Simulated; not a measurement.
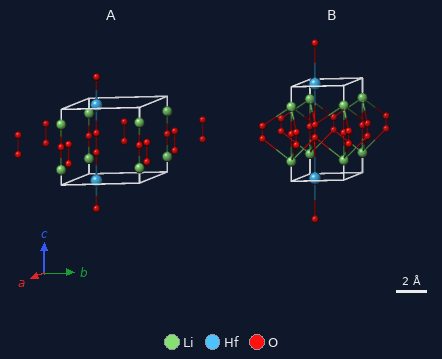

Two geometries of a crystal of Li₂HfO₃ (a generated structure, set up in P-6m2) (coarse preliminary run), drawn at one scale. One is the start of a relaxation, the other its converged end. The picture is a ball-and-stick view of the cell of the calculation, seen from a free direction.

All numbers below come from DFT PBE, scalar-relativistic, plane waves, PAW. (plane-wave cutoff 420 eV; k-point mesh 6 × 6 × 4; occupations gaussian; smearing width 0.1 eV; no spin polarisation; cell and atoms relaxed; force threshold 0.04 eV/Å; at most 70 steps)

Which one is relaxed?

Answer. Structure A is the relaxed one. The largest moves relative to the cell, 0.32 Å, are those of O atoms. By element the largest moves are O 0.32 Å, Li 0.06 Å. Hf stays in place. The drawn cell changes as follows: a = b 3.642 → 5.435 Å (+49.2 %), c 6.545 → 5.236 Å (−20.0 %); the volume changes by +78.1 %. Near-neighbour distances that change, for instance: Hf–O 2.828 → 1.944 Å, Hf–Li 2.515 → 3.307 Å, Li–O 2.553 → 3.264 Å, Li–Li 2.760 → 2.090 Å. The space group stays P-6m2 (No. 187). After 20 accepted moves (24 points after the start) the energy has fallen by 15.509 eV per cell of the calculation. The largest force component goes from 81 to 0.011 eV/Å. The pressure goes from 64.31 to 0.11 GPa. The SCF was repeated 4 times at an unchanged geometry on a basis and grid sized afresh for the cell, which shifted the energy by 0.673 eV per cell of the calculation at most.

The PBE cell relaxation behind this (6 atoms in its input) took 95 s on one thread of Intel Xeon 6975P-C (Granite Rapids), with a peak memory of 0.44 GiB. The command was `dft run input.yaml --threads 1 --pin off --max-ram 2560MiB --backend cpu --events-out ev --progress --plain --runs-dir out`. The host was shared, so the time is rough. The program was a development build.
